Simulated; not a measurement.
**Run report: TaSi2, geometry relaxation**

System: TaSi2 (3 atoms in the cell).
Method: DFT PBE, scalar-relativistic, plane waves, PAW, no spin polarisation.

The structure was made by a generator, so it may or may not be a known phase. Figures and captions count atoms from 1; the log counts them from 0 in places.

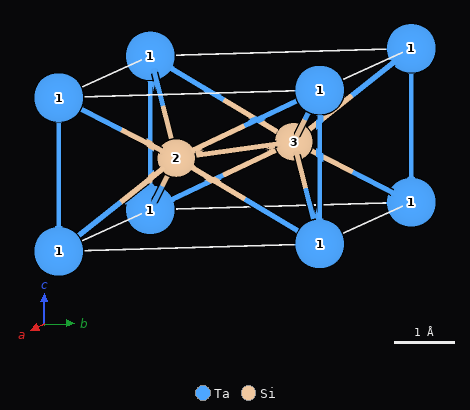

The structure as given in the input (ball-and-stick view of the cell of the calculation, seen slightly off an axis; atoms are numbered from 1 in the order of the input). Near neighbours in the crystal (not all of them lie inside the picture): Ta has 12 Si at 2.87 Å and 2 Ta at 2.61 Å; Si has 5 Si at 2.56 to 2.61 Å and 6 Ta at 2.87 Å.

### Summary

| quantity | value |
| --- | --- |
| outcome | converged |
| space group (tolerance 0.01 Å) | P6/mmm (191) |
| electrons treated | 21 |
| free energy | −11203.8121 eV |
| Fermi energy | 15.052 eV |
| gap on the k-point mesh | none (metallic) |
| pressure | 0.01 GPa |
| final volume | 44.56 Å³ |
| largest force (length of the vector) at the end | under 0.001 eV/Å |
| final cell | a = 4.408 Å, b = 4.408 Å, c = 2.649 Å, α = 90.00°, β = 90.00°, γ = 120.00° |
| hardware | 1 thread of Intel Xeon (Granite Rapids), 32 GiB of memory available, shared host |
| wall time | 16 s |
| peak memory | 0.45 GiB |

Spin–orbit coupling is left out, which matters for Ta.

### The input
```yaml
crystal:
  lattice:
    - [4.4327003204, 0.0, 0.0]
    - [-2.2163501602, 3.8388310848, 0.0]
    - [0.0, 0.0, 2.6117938701]
  atoms:
    - { symbol: Ta, position: [0.0, 0.0, 0.0] }
    - { symbol: Si, position: [0.6666666667, 0.3333333333, 0.5] }
    - { symbol: Si, position: [0.3333333333, 0.6666666667, 0.5] }
basis:
  ecutwfc: 420
kpoints:
  mp_grid: { grid: [12, 12, 18] }
hamiltonian:
  xc: pbe
scf:
  occupations: { method: gaussian, width: 0.1 }
output:
  forces: true
  stress: true
  eigenvalues: true
  write_density: true
  write_potential: true
  elf: true
  volumetric_format: npy
relax:
  adjacent_minimum: "off"
  f_tol: 0.01
  max_steps: 80
  cell: { stress_tol: 0.05 }
```

Launched with:
```bash
dft run input.yaml --threads 1 --pin off --max-ram 2560MiB --backend cpu --events-out ev --progress --plain --runs-dir out
```

### What the program printed
```
Engine: dft, x86_64-unknown-linux-gnu
Pseudopotentials: kind: paw
Pseudopotential: Ta, paw, valence charge 13, recommended cutoff 420 eV (normal), Ta.paw
Pseudopotential: Si, paw, valence charge 4, recommended cutoff 420 eV (normal), Si.paw
Functional definition: PBE
  parameter kappa = 0.804
  parameter beta = 0.06672455060314922
  exchange = pbe_x(kappa = kappa, mu = beta*pi^2/3)
  correlation = pbe_c(beta = beta)
Crystal: 3 atoms, lattice volume = 44.443 Å³
Basis set: ecut = 420 eV, 879 PW (Γ), exchange–correlation on 60×60×36 points (8 copies of the dense FFT grid, shifted against one another)
Bands: 15, of which v1, the nominal top of the filled ones, is band 11 counted from 1 (10 counted from 0)
Symmetry: 24 space group operations
Space group: P6/mmm (ITA 191), of the structure as read, at distance tolerance 3.5e-5 Å
k-points: 190 of 2592
Non-local potential: Ta, projectors of the file, l = 0: 3, l = 1: 2, l = 2: 2, l = 3: 1
Non-local potential: Si, projectors of the file, l = 0: 2, l = 1: 2, l = 2: 2
PAW form: soft (Blöchl's): semilocal exchange-correlation on the pseudo side does not see the compensation charge
PAW one-centre angular grid: Ta, 590 points (default); XC on 64 Gauss nodes
PAW one-centre angular grid: Si, 110 points (default); XC on 64 Gauss nodes
Initial density: superposition of atomic densities (neutral atoms: chi_scale 0, normalization atom), corrected by the library's trained network
Initial wavefunctions: pseudopotential atomic-orbital guess
Functional: x = pbe(κ = 0.804, μ = 0.2195149727645171), c = pbe(β = 0.06672455060314922)
SCF iter   1: F=—  HF=-11203.802183 eV  |F-HF|=—  |Δ(HF+E_count)|=         —  Δρ=3.66e-3  dr2=6.52e-3  ethr=1.77e-3  ⟨swp⟩=5.0  Hψ=16197  notcnv=0
preconditioner: auto → none  [metal: Δε(μ)=0.008 eV  Ē_g=7.559 eV  σ=0.100 eV  W_gap=0.04  n_scr=8 (ndim 8)  ℏωp=20.1 eV  f_vac=0.000  D(μ)=1.35/eV (n_scr^D=6)  sad-step TF]
SCF iter   2: F=—  HF=-11203.801879 eV  |F-HF|=—  |Δ(HF+E_count)|=   3.03e-4  Δρ=2.28e-3  dr2=2.77e-3  ethr=3.10e-5  ⟨swp⟩=1.0  Hψ=4370  notcnv=0
SCF iter   3: F=—  HF=-11203.801538 eV  |F-HF|=—  |Δ(HF+E_count)|=   3.41e-4  Δρ=2.32e-4  dr2=2.71e-5  ethr=1.32e-5  ⟨swp⟩=2.5  Hψ=3822  notcnv=0
SCF iter   4: F=—  HF=-11203.801543 eV  |F-HF|=—  |Δ(HF+E_count)|=   4.10e-6  Δρ=5.36e-5  dr2=1.58e-6  ethr=1.29e-7  ⟨swp⟩=2.1  Hψ=4046  notcnv=0
SCF iter   5: F=—  HF=-11203.801542 eV  |F-HF|=—  |Δ(HF+E_count)|=   3.76e-7  Δρ=1.22e-5  dr2=1.07e-7  ethr=7.51e-9  ⟨swp⟩=2.5  Hψ=4197  notcnv=0
SCF iter   6: F=-11203.801542 eV  HF=-11203.801542 eV  |F-HF|=8.17e-10  |Δ(HF+E_count)|=   2.21e-8  Δρ=1.67e-6  dr2=1.39e-9  ethr=4.76e-10  ⟨swp⟩=8.9  Hψ=17038  notcnv=0
SCF 1 converged in 6 iterations: F = -11203.801542 eV  dr2 = 1.39e-9
  greatest PAW one-centre occupation: 0.999 electrons in one spin orbital (limit 2), on the Ta atom at site 0 (counted from 0), in its partial waves of l = 0
relax step   1: F+E_penalty+E_count = -11203.80154217 eV  Δ(F+E_penalty+E_count) = +0.000e0 eV  max|allowed force component| = 7.093e-17 eV/Å  Δτ_max = 0.0000 Å  P = +1.047 GPa  Ω = 44.443 Å³  (6 SCF iters, dr2 threshold 1.00e-7 eV, accepted)
Crystal: 3 atoms, lattice volume = 44.787 Å³
Basis set: ecut = 420 eV, 903 PW (Γ), exchange–correlation on 60×60×36 points (8 copies of the dense FFT grid, shifted against one another)
Initial density: handed on by an earlier stage of this run
Initial wavefunctions: those handed on with the density
iter 1 solved again at ethr=1.60e-5 eV; its pass at ethr=3.10e-3 eV (dr2=3.36e-3 eV) is discarded
SCF iter   1: F=—  HF=-11203.812335 eV  |F-HF|=—  |Δ(HF+E_count)|=         —  Δρ=2.21e-3  dr2=3.00e-3  ethr=1.60e-5  ⟨swp⟩=1.3  Hψ=17667  notcnv=0
preconditioner: auto → none  [metal: Δε(μ)=0.008 eV  Ē_g=7.513 eV  σ=0.100 eV  W_gap=0.04  n_scr=8 (ndim 8)  ℏωp=20.0 eV  f_vac=0.000  D(μ)=1.44/eV (n_scr^D=8)]
SCF iter   2: F=—  HF=-11203.811479 eV  |F-HF|=—  |Δ(HF+E_count)|=   8.56e-4  Δρ=7.70e-4  dr2=2.33e-4  ethr=1.43e-5  ⟨swp⟩=1.8  Hψ=3420  notcnv=0
SCF iter   3: F=—  HF=-11203.811416 eV  |F-HF|=—  |Δ(HF+E_count)|=   6.22e-5  Δρ=1.40e-4  dr2=3.94e-6  ethr=1.11e-6  ⟨swp⟩=2.4  Hψ=4417  notcnv=0
iter 4 did not close the SCF: its close was put off for the readings that it lacked (scf_convergence_deferred on its scf_iter line)
SCF iter   4: F=-11203.811417 eV  HF=-11203.811417 eV  |F-HF|=3.56e-8  |Δ(HF+E_count)|=   2.55e-7  Δρ=2.61e-5  dr2=1.17e-7  ethr=1.87e-8  ⟨swp⟩=1.9  Hψ=3761  notcnv=0
iter 5 did not close the SCF: its close was put off for the readings that it lacked (scf_convergence_deferred on its scf_iter line)
SCF iter   5: F=-11203.811417 eV  HF=-11203.811417 eV  |F-HF|=4.51e-10  |Δ(HF+E_count)|=   4.53e-8  Δρ=1.81e-6  dr2=1.18e-9  ethr=5.58e-10  ⟨swp⟩=2.1  Hψ=3967  notcnv=0
SCF iter   6: F=-11203.811417 eV  HF=-11203.811417 eV  |F-HF|=9.09e-12  |Δ(HF+E_count)|=  4.00e-11  Δρ=3.92e-7  dr2=3.15e-11  ethr=5.62e-12  ⟨swp⟩=4.7  Hψ=14386  notcnv=0
SCF 2 converged in 6 iterations: F = -11203.811417 eV  dr2 = 3.15e-11
relax step   2: F+E_penalty+E_count = -11203.81141660 eV  Δ(F+E_penalty+E_count) = -9.874e-3 eV  max|allowed force component| = 1.480e-16 eV/Å  Δτ_max = 0.0000 Å  P = -0.767 GPa  Ω = 44.787 Å³  energy of the carried Pulay correction = -1.014e-4 eV  (6 SCF iters, dr2 threshold 3.00e-7 eV, accepted)
Crystal: 3 atoms, lattice volume = 44.565 Å³
iter 1 solved again at ethr=3.42e-7 eV; its pass at ethr=3.10e-3 eV (dr2=7.18e-5 eV) is discarded
SCF iter   1: F=—  HF=-11203.812014 eV  |F-HF|=—  |Δ(HF+E_count)|=         —  Δρ=2.51e-4  dr2=6.92e-5  ethr=3.42e-7  ⟨swp⟩=2.0  Hψ=17160  notcnv=0
preconditioner: auto → none  [metal: Δε(μ)=0.012 eV  Ē_g=7.538 eV  σ=0.100 eV  W_gap=0.07  n_scr=8 (ndim 8)  ℏωp=20.1 eV  f_vac=0.000  D(μ)=1.41/eV (n_scr^D=8)]
SCF iter   2: F=—  HF=-11203.812002 eV  |F-HF|=—  |Δ(HF+E_count)|=   1.18e-5  Δρ=7.23e-5  dr2=2.64e-6  ethr=3.30e-7  ⟨swp⟩=2.2  Hψ=3519  notcnv=0
iter 3 did not close the SCF: its close was put off for the readings that it lacked (scf_convergence_deferred on its scf_iter line)
SCF iter   3: F=-11203.812002 eV  HF=-11203.812002 eV  |F-HF|=2.33e-8  |Δ(HF+E_count)|=   9.01e-7  Δρ=2.00e-5  dr2=9.45e-8  ethr=1.26e-8  ⟨swp⟩=2.2  Hψ=3716  notcnv=0
iter 4 did not close the SCF: its close was put off for the readings that it lacked (scf_convergence_deferred on its scf_iter line)
SCF iter   4: F=-11203.812002 eV  HF=-11203.812002 eV  |F-HF|=4.23e-9  |Δ(HF+E_count)|=   1.14e-8  Δρ=2.06e-6  dr2=5.05e-9  ethr=4.50e-10  ⟨swp⟩=2.1  Hψ=4007  notcnv=0
iter 5 did not close the SCF: its close was put off for the readings that it lacked (scf_convergence_deferred on its scf_iter line)
SCF iter   5: F=-11203.812002 eV  HF=-11203.812002 eV  |F-HF|=1.09e-11  |Δ(HF+E_count)|=   1.10e-9  Δρ=2.87e-7  dr2=2.43e-11  ethr=2.41e-11  ⟨swp⟩=2.4  Hψ=3763  notcnv=0
SCF iter   6: F=-11203.812002 eV  HF=-11203.812002 eV  |F-HF|=5.46e-12  |Δ(HF+E_count)|=  3.64e-12  Δρ=6.58e-8  dr2=4.44e-12  ethr=1.00e-12  ⟨swp⟩=4.8  Hψ=12184  notcnv=0
SCF 3 converged in 6 iterations: F = -11203.812002 eV  dr2 = 4.44e-12
relax step   3: F+E_penalty+E_count = -11203.81200158 eV  Δ(F+E_penalty+E_count) = -5.850e-4 eV  max|allowed force component| = 1.234e-17 eV/Å  Δτ_max = 0.0000 Å  P = +0.012 GPa  Ω = 44.565 Å³  energy of the carried Pulay correction = -3.546e-5 eV  (6 SCF iters, dr2 threshold 3.00e-7 eV, accepted)
Initial wavefunctions: pseudopotential atomic-orbital guess (no wavefunctions were taken with the density)
iter 1 solved again at ethr=4.96e-8 eV; its pass at ethr=3.10e-3 eV (dr2=1.04e-5 eV) is discarded
SCF iter   1: F=—  HF=-11203.812056 eV  |F-HF|=—  |Δ(HF+E_count)|=         —  Δρ=8.61e-5  dr2=8.77e-8  ethr=4.96e-8  ⟨swp⟩=3.1  Hψ=23970  notcnv=0
preconditioner: auto → none  [metal: Δε(μ)=0.012 eV  Ē_g=7.539 eV  σ=0.100 eV  W_gap=0.07  n_scr=8 (ndim 8)  ℏωp=20.1 eV  f_vac=0.000  D(μ)=1.41/eV (n_scr^D=8)]
SCF iter   2: F=—  HF=-11203.812065 eV  |F-HF|=—  |Δ(HF+E_count)|=   9.03e-6  Δρ=4.30e-5  dr2=2.19e-8  ethr=4.18e-10  ⟨swp⟩=2.0  Hψ=4164  notcnv=0
SCF iter   3: F=—  HF=-11203.812067 eV  |F-HF|=—  |Δ(HF+E_count)|=   1.45e-6  Δρ=2.06e-6  dr2=1.57e-9  ethr=1.04e-10  ⟨swp⟩=2.3  Hψ=4404  notcnv=0
SCF iter   4: F=—  HF=-11203.812067 eV  |F-HF|=—  |Δ(HF+E_count)|=   1.68e-9  Δρ=5.22e-7  dr2=1.12e-10  ethr=7.46e-12  ⟨swp⟩=1.9  Hψ=3306  notcnv=0
iter 5 did not close the SCF: its close was put off for the readings that it lacked (scf_convergence_deferred on its scf_iter line)
SCF iter   5: F=-11203.812067 eV  HF=-11203.812067 eV  |F-HF|=1.82e-12  |Δ(HF+E_count)|=  2.18e-11  Δρ=1.11e-7  dr2=2.25e-12  ethr=1.00e-12  ⟨swp⟩=1.3  Hψ=2996  notcnv=0
SCF iter   6: F=-11203.812067 eV  HF=-11203.812067 eV  |F-HF|=3.64e-12  |Δ(HF+E_count)|=  1.82e-12  Δρ=1.03e-8  dr2=8.90e-14  ethr=1.00e-12  ⟨swp⟩=4.0  Hψ=11027  notcnv=0
SCF 4 converged in 6 iterations: F = -11203.812067 eV  dr2 = 8.90e-14
relax step   4: F+E_penalty+E_count = -11203.81206663 eV  Δ(F+E_penalty+E_count) = -6.506e-5 eV  max|allowed force component| = 7.012e-31 eV/Å  Δτ_max = 0.0000 Å  P = +0.013 GPa  Ω = 44.565 Å³  stress off target by 2.81e-2 GPa  SCF on the basis re-selected at this cell (its energy is not comparable with the rows above)  (6 SCF iters)
```

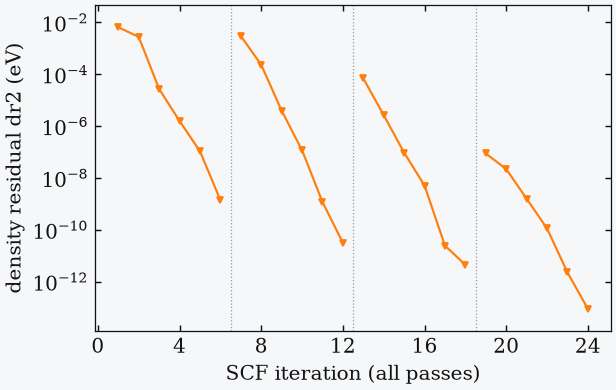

Convergence of the self-consistent field: density residual dr2 against the SCF iteration. The dotted lines part the SCF passes of the relaxation: geometry steps, rejected trials and re-solves on a re-selected basis. The passes take 6, 6, 6 and 6 iterations.

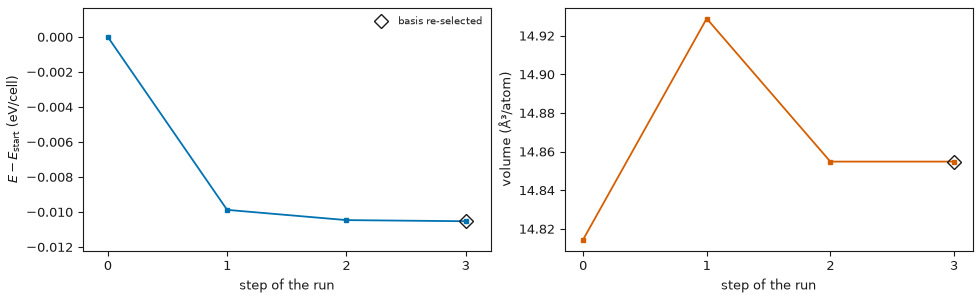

Progress of the relaxation, step by step (the first geometry is step 0 here and step 1 in the log).

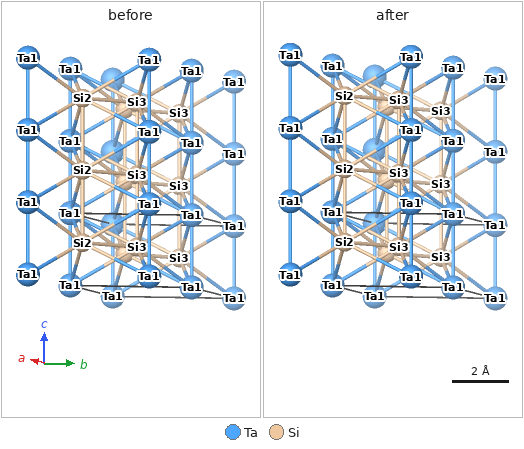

Before (left) and after (right) the relaxation, at one scale (ball-and-stick view of the cell of the calculation, repeated 2 × 1 × 3, seen at an oblique angle). The atoms keep their places relative to the cell (all moves are under 0.005 Å). The drawn cell changes as follows: a = b 4.433 → 4.408 Å (−0.6 %), c 2.612 → 2.649 Å (+1.4 %); the volume changes by +0.3 %. Among the contacts that change: Ta1–Ta1 2.612 → 2.649 Å, Si2–Si2 2.612 → 2.649 Å, Si2–Si3 2.559 → 2.545 Å, Ta1–Si2 2.873 → 2.869 Å. The space group stays P6/mmm (No. 191). After 2 geometry steps the energy has fallen by 10.5 meV per cell of the calculation. All forces vanish by symmetry, so only the cell relaxes. Pressure: 1.05 GPa at the start and 0.01 GPa at the end. A last SCF at the same geometry on a re-selected plane-wave basis shifts the energy by −0.1 meV per cell of the calculation. (Atoms are counted from 1 in the order of the input.)

```
basis re-selected at this cell: Δ(F+E_penalty+E_count) = -6.506e-5 eV, ΔP = +0.001 GPa vs the last step (what re-selecting the basis moved, of the pressure what is left beyond the Pulay correction that the steps carried, after the strain that the cell walked since its last selection, with what the two solves' SCF thresholds leave and, on support functions, any second-order correction that the steps lacked; it is no measure of the basis error at this ecutwfc). This SCF's stress stands 2.81e-2 GPa from its target on what of the cell is left free (relax.cell.stress_tol is 5.00e-2 GPa) and its largest allowed force component is 7.01e-31 eV/Å (relax.f_tol is 1.00e-2 eV/Å): within both
SCF converged after 6 iterations
Free energy (F): -11203.812067 eV
Harris-Foulkes:  -11203.812067 eV  (|F-HF|=3.64e-12)
Internal energy: -11203.805011 eV  (E = F + TS)
E sigma→0 (E₀):  -11203.808539 eV
Entropy (-TS):   -0.007055 eV (-2.352 meV/atom)
Fermi energy:    15.051602 eV
--- Per-component energies (eV) ---
  E_band       = -92.330171
  E_kinetic    = 452.384269
  E_local      = -829.828679  (includes V_loc(G=0)·N_el)
  E_nonlocal   = 65.097591
  E_hartree    = 319.804508
  E_xc         = -331.823117
  E_vxc        = -301.652455  (∫ρ·V_xc dr)
  E_paw        = -9421.955774  (= ΣΔE_a)
  E_vpaw       = -117.940062  (= ΣTr[D̂ρ^β])
  E_aug_tail   = 0.000141  (compensation charges beyond the density's cutoff)
  E_ewald      = -1457.483951
  E_smearing   = -0.007055  (= −TS)
  E_closure    = 0.000000  (closes the sum)
  Σ components = -11203.812067   (vs F -11203.812067, Δ=0.00e0)
--- Forces (eV/Å), atoms counted from 1 ---
  atom   1  Ta     0.00000000     0.00000000     0.00000000
  atom   2  Si     0.00000000     0.00000000     0.00000000
  atom   3  Si     0.00000000     0.00000000     0.00000000
  max |Σ_I F_I| component: 1.05e-30 eV/Å
--- Stress (GPa, compression-positive) ---
        0.028074       0.000000       0.000000
       -0.000000       0.028074       0.000000
        0.000000       0.000000      -0.016175
  P = ⅓ Tr σ = 0.0133 GPa (0.133 kbar)
--- Band table (eV; the first three rows and the last of 190) ---
  k-point 0: bands = ["-53.0207", "-19.6320", "-19.6320", "-18.7734", "1.5334", "9.1322", "9.1322", "9.8392", "11.3665", "14.0927", "14.0927", "18.7443", "18.7443", "19.7009", "19.7009"]
  k-point 1: bands = ["-53.0169", "-19.6262", "-19.6262", "-18.8249", "1.6043", "9.1911", "9.1911", "9.9011", "11.5300", "13.9923", "13.9923", "18.7733", "18.7733", "19.6524", "19.6524"]
  k-point 2: bands = ["-53.0060", "-19.6094", "-19.6094", "-18.9715", "1.8151", "9.3678", "9.3678", "10.0864", "11.9810", "13.7072", "13.7072", "18.1436", "18.8745", "18.8745", "19.4875"]
  k-point 189: bands = ["-52.8933", "-20.3199", "-19.4442", "-19.4442", "7.2752", "7.2752", "10.0665", "10.0665", "11.6635", "13.5409", "15.2114", "15.2114", "16.7711", "16.7711", "20.4348"]
--- Relaxed structure (3 steps of the walk, 3 accepted, 1 SCFs on fresh bases) ---
  F+E_penalty+E_count = -11203.81206663 eV   max|allowed force component| = 7.012e-31 eV/Å   (the final SCF, on the basis selected at the relaxed cell)
  cell:  # Å, volume = 44.5646 Å³
    - [4.40750409538475, 0.0, 0.0]
    - [-2.203752047692375, 3.817010513887145, 0.0]
    - [0.0, 0.0, 2.6489483334066164]
  atoms:
    - { symbol: Ta, position: [1.8936910866652163e-35, -5.574410837963276e-36, 0.0] }
    - { symbol: Si, position: [0.6666666666666666, 0.33333333333333326, 0.49999999999999994] }
    - { symbol: Si, position: [0.33333333333333326, 0.6666666666666665, 0.49999999999999994] }
```

### Trajectory as extended XYZ (Å, eV, eV/Å), 4 frames, from step=1 to step=4
```
3
Lattice="4.4327 0.0000 0.0000 -2.2163 3.8388 0.0000 0.0000 0.0000 2.6118" Properties=species:S:1:pos:R:3:forces:R:3 step=1 energy=-11203.80154 pressure_GPa=1.05
Ta    0.0000    0.0000    0.0000    0.0000   0.0000   0.0000
Si    2.2163    1.2796    1.3059    0.0000   0.0000   0.0000
Si    0.0000    2.5592    1.3059    0.0000   0.0000   0.0000
3
Lattice="4.4154 0.0000 0.0000 -2.2077 3.8238 0.0000 0.0000 0.0000 2.6527" Properties=species:S:1:pos:R:3:forces:R:3 step=2 energy=-11203.81142 pressure_GPa=-0.77
Ta    0.0000    0.0000    0.0000    0.0000   0.0000   0.0000
Si    2.2077    1.2746    1.3263    0.0000   0.0000   0.0000
Si    0.0000    2.5492    1.3263    0.0000   0.0000   0.0000
3
Lattice="4.4075 0.0000 0.0000 -2.2038 3.8170 0.0000 0.0000 0.0000 2.6489" Properties=species:S:1:pos:R:3:forces:R:3 step=3 energy=-11203.81200 pressure_GPa=0.01
Ta    0.0000    0.0000    0.0000    0.0000   0.0000   0.0000
Si    2.2038    1.2723    1.3245    0.0000   0.0000   0.0000
Si    0.0000    2.5447    1.3245    0.0000   0.0000   0.0000
3
Lattice="4.4075 0.0000 0.0000 -2.2038 3.8170 0.0000 0.0000 0.0000 2.6489" Properties=species:S:1:pos:R:3:forces:R:3 step=4 energy=-11203.81207 pressure_GPa=0.01
Ta    0.0000    0.0000    0.0000    0.0000   0.0000   0.0000
Si    2.2038    1.2723    1.3245    0.0000   0.0000   0.0000
Si    0.0000    2.5447    1.3245    0.0000   0.0000   0.0000
```

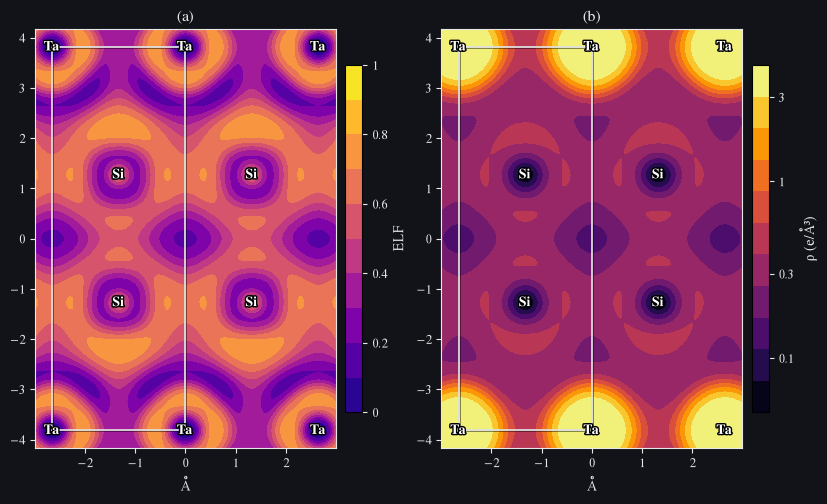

(a) electron localisation function; (b) valence charge density (pseudo) on the (110) plane of the conventional cell. The section cuts through Ta and Si sites. Si–Si (2.54 Å): ρ is about 0.34 e/Å³ halfway, a local maximum along the line; the ELF peaks at about 0.60 between the atoms. Ta–Ta (2.65 Å): the density is about 0.48 e/Å³ at the midpoint; the ELF is about 0.40 at the midpoint; no shared electron pair. Ta–Si (2.87 Å): ρ is about 0.28 e/Å³ halfway; the ELF is about 0.40 at the midpoint. Away from the nuclei the density in this plane falls to 0.15 e/Å³ at its lowest. The strong features right at Ta lie inside the PAW spheres (semicore, d or f shells) and say nothing about bonding. The fields are those of the smooth PAW valence density.
